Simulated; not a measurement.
The calculation's input:

```
crystal:
  lattice:
    - [2.6044222626, 1.5036638944, 4.7388140654]
    - [-2.6044222626, 1.5036638944, 4.7388140654]
    - [0.0, -3.0073277888, 4.7388140654]
  atoms:
    - { symbol: Li, position: [0.6431231636, 0.6431231636, 0.6431231636] }
    - { symbol: Li, position: [0.3568768364, 0.3568768364, 0.3568768364] }
    - { symbol: Nb, position: [0.8562172689, 0.8562172689, 0.8562172689] }
    - { symbol: Nb, position: [0.1437827311, 0.1437827311, 0.1437827311] }
    - { symbol: O, position: [0.7844070978, 0.4382617345, 0.0440427466] }
    - { symbol: O, position: [0.0440427466, 0.7844070978, 0.4382617345] }
    - { symbol: O, position: [0.5617382655, 0.9559572534, 0.2155929022] }
    - { symbol: O, position: [0.4382617345, 0.0440427466, 0.7844070978] }
    - { symbol: O, position: [0.2155929022, 0.5617382655, 0.9559572534] }
    - { symbol: O, position: [0.9559572534, 0.2155929022, 0.5617382655] }
kpoints:
  mp_grid: { grid: [4, 4, 4] }
  band_path:
    path:
      - [0.0, 0.0, 0.0]
      - [-0.5, -0.5, -0.5]
      - [-0.5, -0.233789603, -0.766210397]
      - [-0.233789603, 0.233789603, -0.5]
      - [0.0, 0.0, -0.5]
      - [0.0, 0.3668948015, -0.3668948015]
      - [-0.3668948015, 0.0, -0.6331051985]
      - [-0.5, 0.0, -0.5]
      - [0.270833, -0.208333, 0.3125]
      - [0.255208, 0.260417, -0.223958]
      - [0.1666666667, -0.3333333333, -0.3333333333]
    npoints: 1
hamiltonian:
  xc: pbe0
scf:
  occupations: { method: fixed }
  n_extra_bands: 6
output:
  forces: true
  stress: true
  eigenvalues: true
  write_density: true
  write_potential: true
  elf: true
  volumetric_format: npy
```

Below, planes, directions and counts refer to the conventional cell (a = 5.21 Å, b = 5.21 Å, c = 14.22 Å, α = 90.00°, β = 90.00°, γ = 120.00°).

Space group R-3; started from the ilmenite prototype, which need not be the ambient phase; not relaxed (largest force 0.4 eV/Å); computed pressure about −3 GPa in this cell.

Computed with an electronic-structure code, DFT, PBE0, plane waves, PAW.

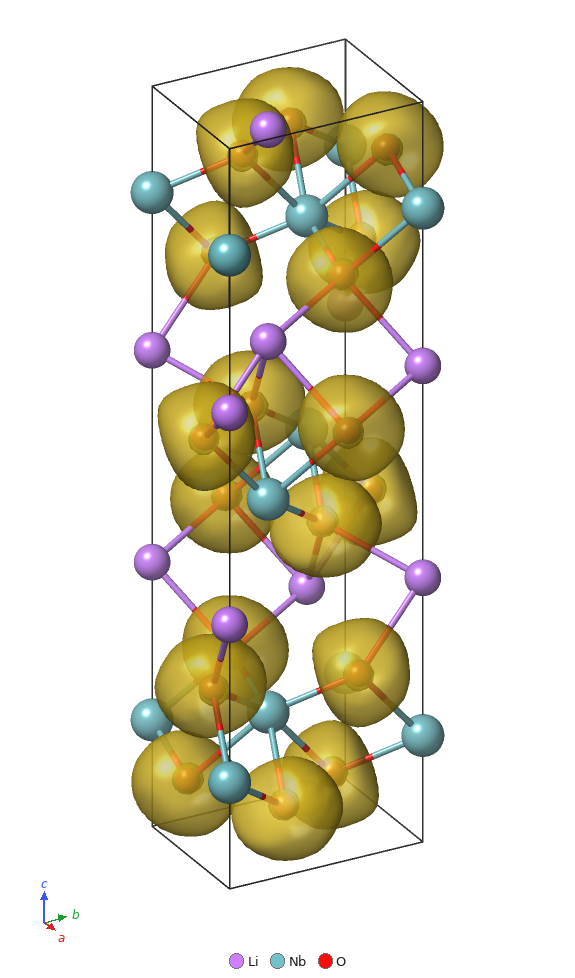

LiNbO3. Isosurface of the ELF at 0.6 (yellow), seen slightly off an axis. Core shells and regions of very low density are left out. Sticks mark near contacts.

Core electrons are frozen (PAW), and the valence fields are smoothed inside the atomic spheres.

Question: Where are the electrons localised?

Answer: The ELF exceeds this value in 18 regions wrapped around O (the valence shell of each), counted in one cell of 30 atoms. Regions shared between cells count once. Profiles from the grid: Nb–O (1.88 Å): the ELF peaks at about 0.80 in the valence shell of O, 0.6 Å from its nucleus, and drops to about 0.30 between the two atoms (no shared electron pair shows on this line). Li–O (2.14 Å): the ELF peaks at about 0.85 in the valence shell of O, 0.6 Å from its nucleus, and falls to about 0 next to Li (an ionic contact with no shared pair).

Timing: the PBE0 single point behind this (10 atoms in its input) needed 95 s of wall time on one NVIDIA H100 GPU, with 2 threads of AMD EPYC 7R13 (Zen 3). The host was shared, and the program was a development build.
